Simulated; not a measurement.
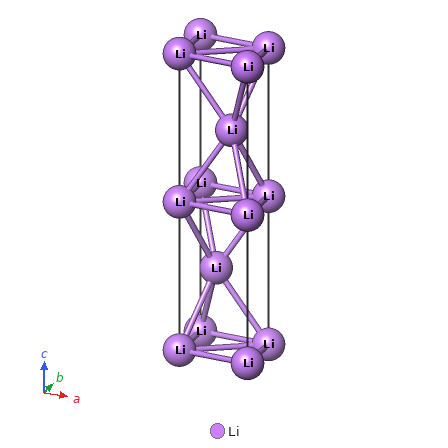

System: Li, space group P6_3/mmc (No. 194). The picture shows the conventional cell.

Structure:
```
Li
1.0
     3.05935    0.00000    0.00000
    -1.52967    2.64947    0.00000
     0.00000    0.00000    9.96858
Li
4
Direct
  0.00000 0.00000 0.00000
  0.00000 0.00000 0.50000
  0.33333 0.66667 0.25000
  0.66667 0.33333 0.75000
```

Method: plane-wave DFT, scalar-relativistic PAW made under PBE with cores redone for the functional, no dispersion; the given relaxed cell is scaled uniformly, energy at zero smearing counts from the unscaled cell, pressure at the given Fermi-Dirac smearing is positive in compression. Level: PBE, no spin polarisation.

```tsv
setting	value
wave cutoff	420 eV
smearing width	0.1 eV
k mesh	16×16×5
```

V(given) is 20.20 Å³/atom.

Describe the result: the energy change per atom against V/V(given). The V/V(given) takes the values 0.88, 0.92, 0.96, 1.00, 1.04, 1.08, 1.12.

A third-order Birch–Murnaghan fit gives V0 = 20.21 Å³/atom, B0 = 13.9 GPa and B′ = 3.3. The energy change per atom is 15.23 meV at V/V(given) 0.88 and 10.60 meV at 1.12; the lowest computed point is at V/V(given) 1.00 (0.00 meV).

| V/V(given) | energy change per atom (meV) |
| --- | --- |
| 0.88 | 15.23 |
| 0.92 | 6.38 |
| 0.96 | 1.51 |
| 1.00 | 0.00 |
| 1.04 | 1.29 |
| 1.08 | 4.95 |
| 1.12 | 10.60 |

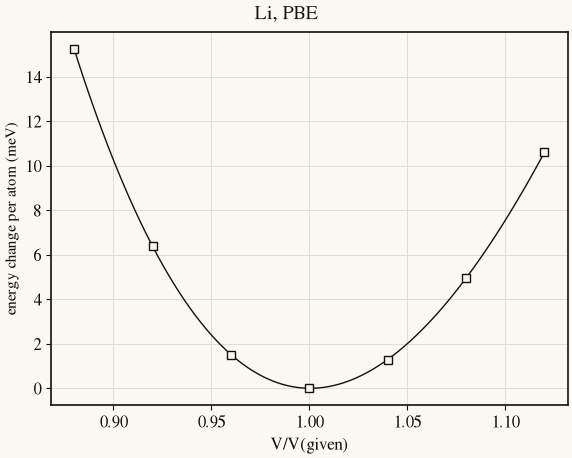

Timing: 7 timed runs behind this (PBE equation of state; inputs of 4 atoms) needed 4.5 to 6.2 s of wall time each (median 5.7 s), on one thread (processor not recorded). The program was a development build.
